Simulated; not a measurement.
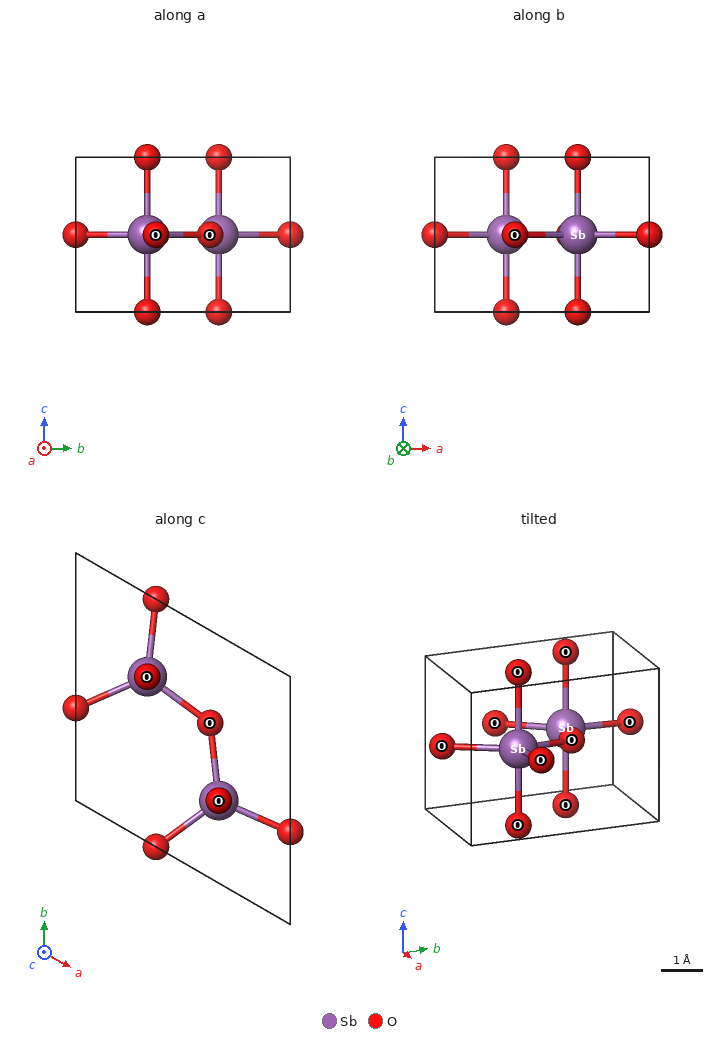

Drawn in the ball-and-stick manner and seen along the a axis, along the b axis, along the c axis and slightly off an axis. The conventional unit cell is outlined; an atom on or near a face, edge or corner is repeated at each equivalent position.

Lattice parameters: a = 6.1903 Å, b = 6.1903 Å, c = 3.8658 Å, α = 90.000°, β = 90.000°, γ = 120.000°.

From the views, write a CIF in P1 with every atom of the cell, with free fractional coordinates to two decimals.

```cif
data_structure
_symmetry_space_group_name_H-M 'P 1'
_symmetry_Int_Tables_number 1
_cell_length_a 6.1903
_cell_length_b 6.1903
_cell_length_c 3.8658
_cell_angle_alpha 90.000
_cell_angle_beta 90.000
_cell_angle_gamma 120.000
_cell_volume 128.29
loop_
_atom_site_label
_atom_site_type_symbol
_atom_site_fract_x
_atom_site_fract_y
_atom_site_fract_z
_atom_site_occupancy
Sb1 Sb 0.3333 0.6667 0.50 1
Sb2 Sb 0.6667 0.3333 0.50 1
O1 O 0.3333 0.6667 0.00 1
O2 O 0.00 0.37 0.50 1
O3 O 0.63 0.63 0.50 1
O4 O 0.37 0.00 0.50 1
O5 O 0.6667 0.3333 0.00 1
```

The starting point was a structure type filled with these elements by a generator (whether the compound takes this form wasn't checked). Earlier steps of the study may have refined or changed the cell and positions. It was run through an electronic-structure code as a DFT input.

The PBE phonon run behind this took 11 min on one thread of Arm Neoverse V1, with a peak memory of 1.6 GiB. Command: `dft run input.yaml --threads 1 --pin off --max-ram 2560MiB --backend cpu --events-out ev --progress --plain --runs-dir out`. The host was shared with other jobs. The program was a development build.
